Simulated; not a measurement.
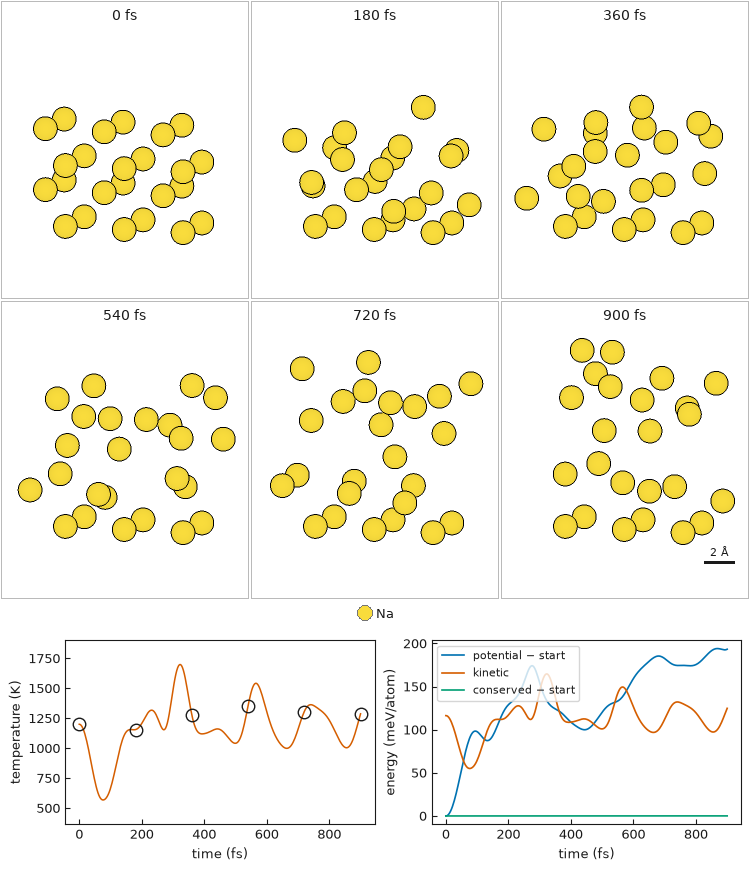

A Born-Oppenheimer molecular dynamics run of a slab of Na(100) (24 atoms in the cell), 900 fs long. Frames and the history of the run. Style: spheres-only. Shown: the simulation cell, with the vacuum cut short, slightly off an axis. Atoms that leave the cell re-enter on the other side.

Method: DFT PBEsol, scalar-relativistic, plane waves, PAW. Set-up: plane-wave cutoff 420 eV; k-point mesh 2 × 1 × 1; Fermi-Dirac smearing 0.15 eV; low-accuracy preset; 6 atoms held fixed; Nosé-Hoover thermostat (NVT); set temperature 1200 K; time step 3 fs; thermostat time 50.0 fs.

The input:
```yaml
accuracy: low
crystal:
  lattice:
    - [8.46, 0.0, 0.0]
    - [0.0, 12.69, 0.0]
    - [0.0, 0.0, 18.345]
  atoms:
    - { symbol: Na, position: [0.25, 0.16666667, 0.05451078] }
    - { symbol: Na, position: [0.75, 0.16666667, 0.05451078] }
    - { symbol: Na, position: [0.25, 0.5, 0.05451078] }
    - { symbol: Na, position: [0.75, 0.5, 0.05451078] }
    - { symbol: Na, position: [0.25, 0.83333333, 0.05451078] }
    - { symbol: Na, position: [0.75, 0.83333333, 0.05451078] }
    - { symbol: Na, position: [0.0, 0.0, 0.16980103] }
    - { symbol: Na, position: [0.5, 0.0, 0.16980103] }
    - { symbol: Na, position: [0.0, 0.33333333, 0.16980103] }
    - { symbol: Na, position: [0.5, 0.33333333, 0.16980103] }
    - { symbol: Na, position: [0.0, 0.66666667, 0.16980103] }
    - { symbol: Na, position: [0.5, 0.66666667, 0.16980103] }
    - { symbol: Na, position: [0.25, 0.16666667, 0.28509133] }
    - { symbol: Na, position: [0.75, 0.16666667, 0.28509133] }
    - { symbol: Na, position: [0.25, 0.5, 0.28509133] }
    - { symbol: Na, position: [0.75, 0.5, 0.28509133] }
    - { symbol: Na, position: [0.25, 0.83333333, 0.28509133] }
    - { symbol: Na, position: [0.75, 0.83333333, 0.28509133] }
    - { symbol: Na, position: [0.0, 0.0, 0.40038158] }
    - { symbol: Na, position: [0.5, 0.0, 0.40038158] }
    - { symbol: Na, position: [0.0, 0.33333333, 0.40038158] }
    - { symbol: Na, position: [0.5, 0.33333333, 0.40038158] }
    - { symbol: Na, position: [0.0, 0.66666667, 0.40038158] }
    - { symbol: Na, position: [0.5, 0.66666667, 0.40038158] }
basis:
  ecutwfc: 420.0
kpoints:
  mp_grid: { grid: [2, 1, 1] }
hamiltonian:
  xc: pbesol
scf:
  occupations: { method: fermi_dirac, width: 0.15 }
  lower_state_search: "off"
md:
  timestep: 3.0
  n_steps: 300
  ensemble: nvt_nose_hoover
  temperature: 1200.0
  initial_velocities: maxwell_boltzmann
  seed: 254099
  nose_hoover: { tau: 50.0, chain_length: 3 }
  constraints: [{ sites: [0, 1, 2, 3, 4, 5] }]
```

Run as
```bash
dft run input.yaml --threads 4 --pin off --max-ram 10240MiB --backend cpu --events-out ev --progress --plain --runs-dir out
```

Describe the run.

In the second half of the run the atoms are, in the root-mean-square, this far from where they began (common drift taken out): Na 3.69 Å. That is a large part of the typical shortest distance between atoms in the first frame, about 3.7 Å and still growing: the atoms leave their places as in a liquid, so the crystal loses its order. The mean temperature in the second half is 1195 K (standard deviation 152 K). The potential energy still changes at the end, so equilibrium isn't shown. The potential energy in the second half lies on average 162 meV per atom above the first frame. The conserved quantity stays between −0.00021 and 0.11 meV per atom of its start. A straight-line fit has a slope that amounts to +0.051 meV per atom over 900 fs (under 0.1 % of the mean kinetic energy), and the ripple about it is under 0.1 % of the kinetic energy's fluctuation. With a drift under 2 % and a ripple under 7 %, the integration is accurate.

Limits of the set-up: the k-point mesh may be coarse for a cell with partly filled bands; the program's low-accuracy preset was used.

The PBEsol dynamics run behind this (24 atoms in its input) took 18 min of wall time on 4 threads of AMD EPYC 9R14 (Zen 4), with a peak memory of 2.9 GiB. The host was shared, and the program was a development build.
